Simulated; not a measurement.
## Single-point calculation, with input and output: Al

System: Al (Cmcm, 2 atoms in the cell).
Method: DFT PBE, scalar-relativistic, plane waves, PAW, no spin polarisation.

The structure was made by a generator, so it may or may not be a known phase. Figures and captions count atoms from 1; the log counts them from 0 in places.

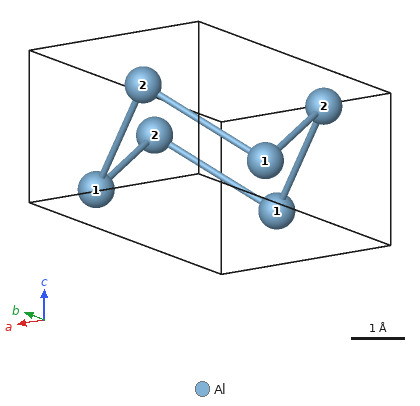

Fig. 1: The structure as given in the input (ball-and-stick view of the cell 2 times as large as that of the calculation, set on its symmetry axes, seen at an oblique angle; atoms are numbered from 1 in the order of the input). An atom can appear more than once, as a periodic image.

### Results in brief

| quantity | value |
| --- | --- |
| outcome | converged |
| space group (tolerance 0.01 Å) | Cmcm (63) |
| electrons treated | 6 |
| free energy | −1074.3301 eV |
| Fermi energy | 6.093 eV |
| gap on the k-point mesh | none (metallic) |
| pressure | 5.80 GPa |
| largest force (length of the vector) | 1.570 eV/Å |
| hardware | 1 thread of Intel Xeon @ 2.50GHz (Skylake/Cascade Lake), 189 GiB of memory available, shared host |
| wall time | 1.8 s |
| peak memory | 0.3 GiB |

### Input file
```yaml
crystal:
  lattice:
    - [1.94678816, -3.26504074, 0.0]
    - [1.94678816, 3.26504074, 0.0]
    - [0.0, 0.0, 3.00134695]
  atoms:
    - { symbol: Al, position: [0.34802279, 0.65197721, 0.25] }
    - { symbol: Al, position: [0.65197721, 0.34802279, 0.75] }
basis:
  ecutwfc: 420
kpoints:
  mp_grid: { grid: [6, 6, 6] }
hamiltonian:
  xc: pbe
scf:
  occupations: { method: gaussian, width: 0.1 }
  lower_state_search: "off"
output:
  forces: true
  stress: true
  eigenvalues: true
```

Command:
```bash
dft run input.yaml --threads 1 --pin off --max-ram 2560MiB --backend cpu --events-out ev --progress --plain --runs-dir out
```

### What the program printed
```
Engine: dft, x86_64-unknown-linux-gnu
Pseudopotentials: kind: paw
Pseudopotential: Al, paw, valence charge 3, recommended cutoff 420 eV (normal), Al.paw
Functional definition: PBE
  parameter kappa = 0.804
  parameter beta = 0.06672455060314922
  exchange = pbe_x(kappa = kappa, mu = beta*pi^2/3)
  correlation = pbe_c(beta = beta)
Crystal: 2 atoms, lattice volume = 38.155 Å³
Basis set: ecut = 420 eV, 735 PW (Γ), exchange–correlation on 54×54×48 points (8 copies of the dense FFT grid, shifted against one another)
Bands: 7, of which v1, the nominal top of the filled ones, is band 3 counted from 1 (2 counted from 0)
Symmetry: 8 space group operations
Space group: Cmcm (ITA 63), of the structure as read, at distance tolerance 3.4e-5 Å
k-points: 52 of 216
Non-local potential: Al, projectors of the file, l = 0: 2, l = 1: 2, l = 2: 1
PAW form: soft (Blöchl's): semilocal exchange-correlation on the pseudo side does not see the compensation charge
PAW one-centre angular grid: Al, 110 points (default); XC on 64 Gauss nodes
Initial density: superposition of atomic densities (neutral atoms: chi_scale 0, normalization atom), corrected by the library's trained network
Initial wavefunctions: pseudopotential atomic-orbital guess
Functional: x = pbe(κ = 0.804, μ = 0.2195149727645171), c = pbe(β = 0.06672455060314922)
SCF iter   1: F=—  HF=-1074.329974 eV  |F-HF|=—  |Δ(HF+E_count)|=         —  Δρ=1.37e-3  dr2=6.00e-4  ethr=1.77e-3  ⟨swp⟩=5.3  Hψ=3051  notcnv=0
preconditioner: auto → none  [metal: Δε(μ)=0.104 eV  Ē_g=8.279 eV  σ=0.100 eV  W_gap=0.43  n_scr=6 (ndim 8)  ℏωp=14.7 eV  f_vac=0.000  D(μ)=0.45/eV (n_scr^D=0)  sad-step TF]
SCF iter   2: F=—  HF=-1074.330118 eV  |F-HF|=—  |Δ(HF+E_count)|=   1.45e-4  Δρ=8.56e-4  dr2=2.50e-4  ethr=1.00e-5  ⟨swp⟩=1.5  Hψ=818  notcnv=0
SCF iter   3: F=—  HF=-1074.330157 eV  |F-HF|=—  |Δ(HF+E_count)|=   3.89e-5  Δρ=1.12e-4  dr2=9.91e-6  ethr=4.17e-6  ⟨swp⟩=1.3  Hψ=386  notcnv=0
SCF iter   4: F=—  HF=-1074.330137 eV  |F-HF|=—  |Δ(HF+E_count)|=   2.00e-5  Δρ=4.21e-5  dr2=1.10e-6  ethr=1.65e-7  ⟨swp⟩=1.3  Hψ=397  notcnv=0
SCF iter   5: F=—  HF=-1074.330138 eV  |F-HF|=—  |Δ(HF+E_count)|=   1.58e-7  Δρ=1.27e-5  dr2=1.15e-7  ethr=1.83e-8  ⟨swp⟩=2.4  Hψ=508  notcnv=0
SCF iter   6: F=-1074.330137 eV  HF=-1074.330137 eV  |F-HF|=9.31e-9  |Δ(HF+E_count)|=   3.41e-8  Δρ=4.62e-6  dr2=1.52e-8  ethr=1.67e-9  ⟨swp⟩=4.4  Hψ=1101  notcnv=0
SCF 1 converged in 6 iterations: F = -1074.330137 eV  dr2 = 1.52e-8
  greatest PAW one-centre occupation: 0.481 electrons in one spin orbital (limit 2), on the Al atom at site 1 (counted from 0), in its partial waves of l = 0
```

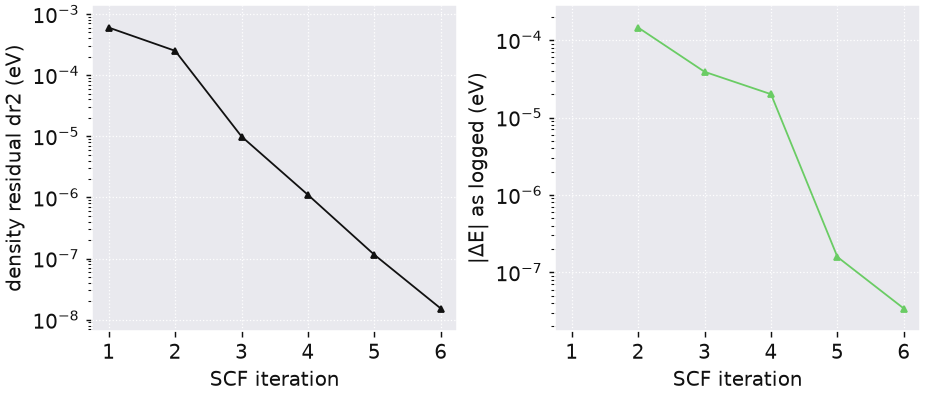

Fig. 2: Convergence of the self-consistent field: density residual dr2 and size of the energy change against the SCF iteration. The residual falls at every step.

```
SCF converged after 6 iterations
Free energy (F): -1074.330137 eV
Harris-Foulkes:  -1074.330137 eV  (|F-HF|=9.31e-9)
Internal energy: -1074.327859 eV  (E = F + TS)
E sigma→0 (E₀):  -1074.328998 eV
Entropy (-TS):   -0.002278 eV (-1.139 meV/atom)
Fermi energy:    6.093496 eV
--- Per-component energies (eV) ---
  E_band       = 12.637692
  E_kinetic    = 44.349257
  E_local      = 5.498190  (includes V_loc(G=0)·N_el)
  E_nonlocal   = 22.098277
  E_hartree    = 2.550587
  E_xc         = -78.624732
  E_vxc        = -56.723686  (∫ρ·V_xc dr)
  E_paw        = -935.065193  (= ΣΔE_a)
  E_vpaw       = -7.685312  (= ΣTr[D̂ρ^β])
  E_aug_tail   = -0.000004  (compensation charges beyond the density's cutoff)
  E_ewald      = -135.134241
  E_smearing   = -0.002278  (= −TS)
  E_closure    = -0.000000  (closes the sum)
  Σ components = -1074.330137   (vs F -1074.330137, Δ=0.00e0)
--- Forces (eV/Å), atoms counted from 1 ---
  atom   1  Al     0.00000000     1.57020062     0.00000000
  atom   2  Al     0.00000000    -1.57020062     0.00000000
  max |Σ_I F_I| component: 4.44e-16 eV/Å
--- Stress (GPa, compression-positive) ---
        0.506660       0.000000       0.000000
        0.000000      14.771773       0.000000
        0.000000       0.000000       2.112193
  P = ⅓ Tr σ = 5.7969 GPa (57.969 kbar)
--- Band table (eV; the first three rows and the last of 52) ---
  k-point 0: bands = ["-3.9638", "6.8953", "7.4095", "9.0136", "9.1599", "10.4599", "10.8550"]
  k-point 1: bands = ["-3.5087", "6.7770", "7.2901", "7.8198", "9.5866", "10.1864", "11.0047"]
  k-point 2: bands = ["-2.1533", "3.1072", "8.4740", "9.0518", "10.8648", "11.3176", "12.2958"]
  k-point 51: bands = ["2.8115", "2.8115", "3.7988", "3.7988", "8.7666", "8.7666", "11.3072"]
```

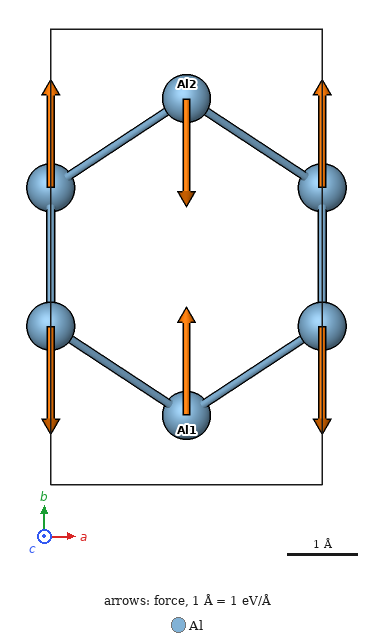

Fig. 3: Forces on the atoms as orange arrows (ball-and-stick view of the cell 2 times as large as that of the calculation, set on its symmetry axes, along the c axis; atoms are numbered from 1 in the order of the input). The largest act on Al1, Al2 (1.57 eV/Å). The geometry is not a stationary point of this energy.
